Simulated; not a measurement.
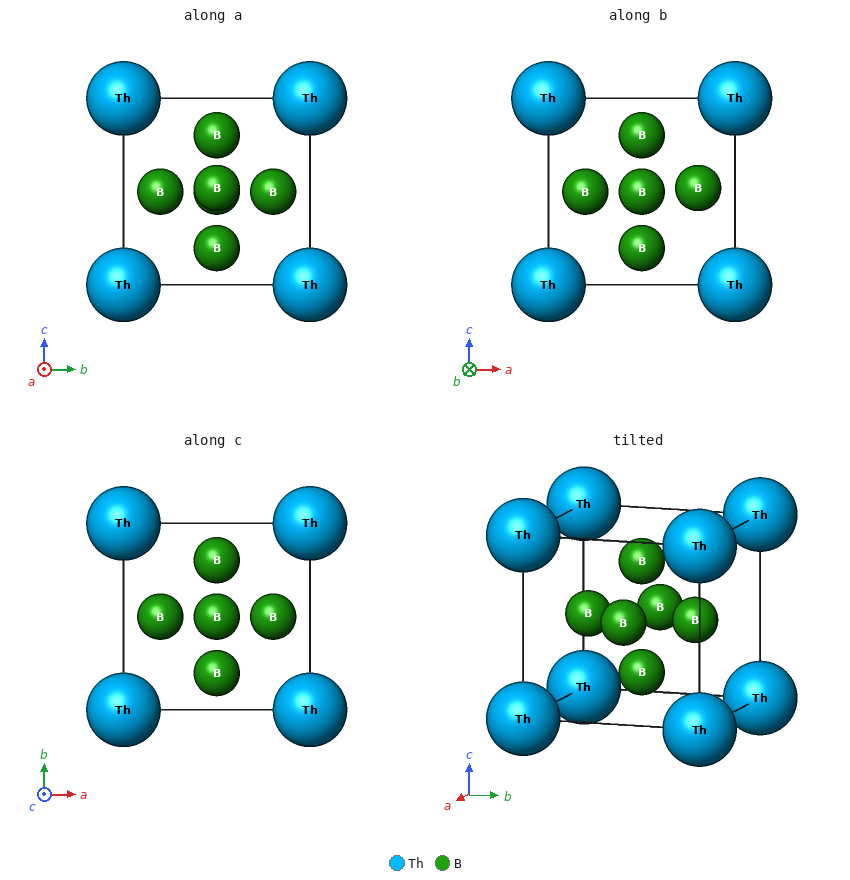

The figure gives a spheres-only picture of the atoms, viewed along the a axis, along the b axis, along the c axis and slightly off an axis. The edges of the conventional unit cell are marked.

Lattice parameters: a = 4.1092 Å, b = 4.1092 Å, c = 4.1092 Å, α = 90.000°, β = 90.000°, γ = 90.000°.

Question: Set out the cell and atoms as a CIF in P1 with every atom of the cell, with free fractional coordinates to two decimals.

Answer:
```cif
data_structure
_symmetry_space_group_name_H-M 'P 1'
_symmetry_Int_Tables_number 1
_cell_length_a 4.1092
_cell_length_b 4.1092
_cell_length_c 4.1092
_cell_angle_alpha 90.000
_cell_angle_beta 90.000
_cell_angle_gamma 90.000
_cell_volume 69.39
loop_
_atom_site_label
_atom_site_type_symbol
_atom_site_fract_x
_atom_site_fract_y
_atom_site_fract_z
_atom_site_occupancy
Th1 Th 0.00 0.00 0.00 1
B1 B 0.50 0.80 0.50 1
B2 B 0.50 0.20 0.50 1
B3 B 0.50 0.50 0.20 1
B4 B 0.50 0.50 0.80 1
B5 B 0.20 0.50 0.50 1
B6 B 0.80 0.50 0.52 1
```

The model was built from a structure type known for this compound. The cell was then strained or its atoms displaced on purpose. An electronic-structure calculation with the program was run on it.

At this level of theory the cell isn't at rest (force components up to 1.0 eV/Å), so its distances can differ from those at equilibrium, the more so the softer the solid.

The PBE single point behind this (7 atoms in its input) took 10 s of wall time on 4 threads of Arm Neoverse V1, with a peak memory of 0.51 GiB. Launch command: `dft run input.yaml --threads 4 --pin off --max-ram 8192MiB --backend cpu --events-out ev --progress --plain --runs-dir out`. The host was shared, so the time is rough. The program was a development build.
